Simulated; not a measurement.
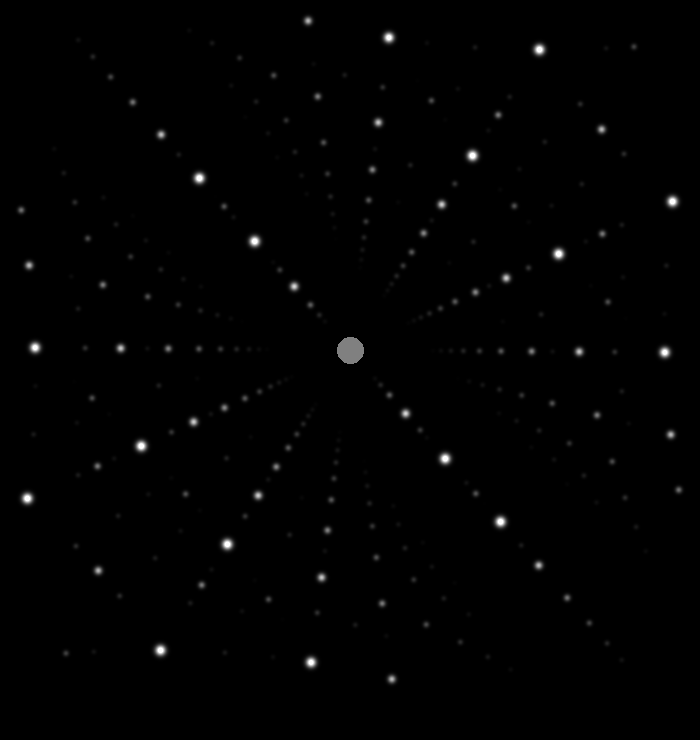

Simulated back-reflection Laue pattern (white X-rays, 0.45 to 2.2 Å, flat plate covering ±45° about the beam, kinematic intensities, seen from the source).

Which symmetry elements lie along the beam?

Answer. 2mm: a twofold axis with two mirror lines.

The crystal is W, space group Fddd (No. 70), a = 2.649 Å, b = 5.314 Å, c = 8.932 Å. Structure: coordinates from a relaxation with the program, DFT, LDA (PW92), plane waves (420 eV) with PAW, scalar-relativistic; the starting structure was generated, so it need not be a known form of this composition.

The direction [010] points towards the source.

The run behind this (2 atoms in its input) took 50 s (wall time) on 2 threads (processor not recorded). The program was a development build.
